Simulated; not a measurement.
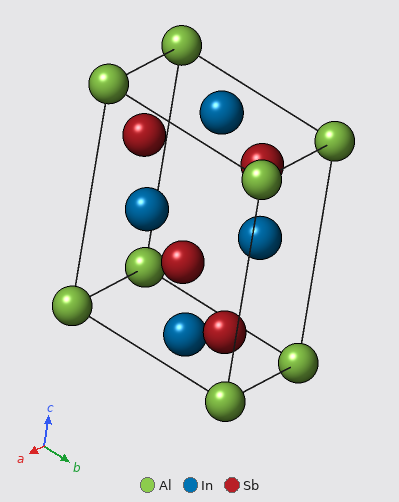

Crystal structure, spheres-only style, seen slightly off an axis. One cell (the run's own, in a reduced setting) is framed, with atoms on its boundary repeated.

```xyz
8
Lattice="6.5268 0.0000 0.0000 0.0000 6.5268 0.0000 -3.2634 -3.2634 6.5252" Properties=species:S:1:pos:R:3 pbc="T T T"
Al    0.0000    0.0000    0.0000
In    0.0000    3.2634    3.2626
In    3.2634    3.2634    0.0000
In    3.2634    0.0000    3.2626
Sb    1.5598    1.5598    1.5740
Sb    1.7036   -1.7036    4.9512
Sb    4.9670    4.9670    1.5740
Sb   -1.7036    1.7036    4.9512
```

The numbers come from DFT PBE, scalar-relativistic, plane waves, PAW, using a cutoff energy of 420 eV, k-points about 0.17 Å⁻¹ apart, Gaussian smearing of 0.1 eV, no spin polarisation.

**Predict the Bader charges.**

Al +1.59 e; In +0.46 e; Sb -0.74 e.

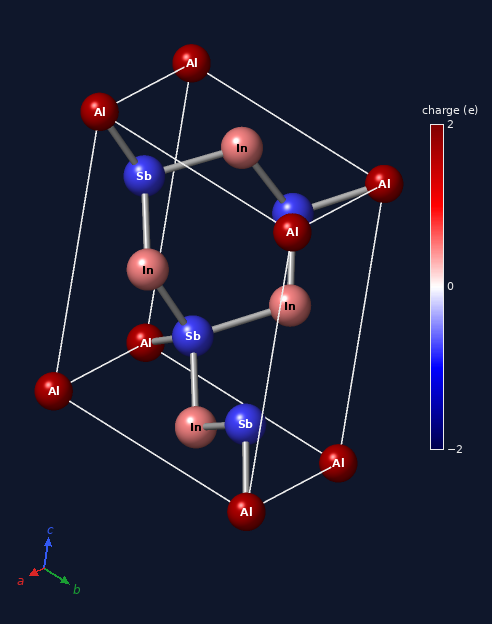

The atoms coloured by those charges.

Source of the structure: a structure type filled with these elements by a generator (whether the compound takes this form wasn't checked). Earlier steps of the study, as a rule a relaxation of our own, may have changed the cell and positions, so they can lie some per cent off the listed ones. The program was used for an electronic-structure calculation on it.

Cost: the PBE single point behind this (8 atoms in its input) took 3.3 min of wall time on 4 threads of Arm Neoverse V1, with a peak memory of 2 GiB. The command was `dft run input.yaml --threads 4 --pin off --max-ram 8192MiB --backend cpu --events-out ev --progress --plain --runs-dir out`. The host was shared, and the program was a development build.
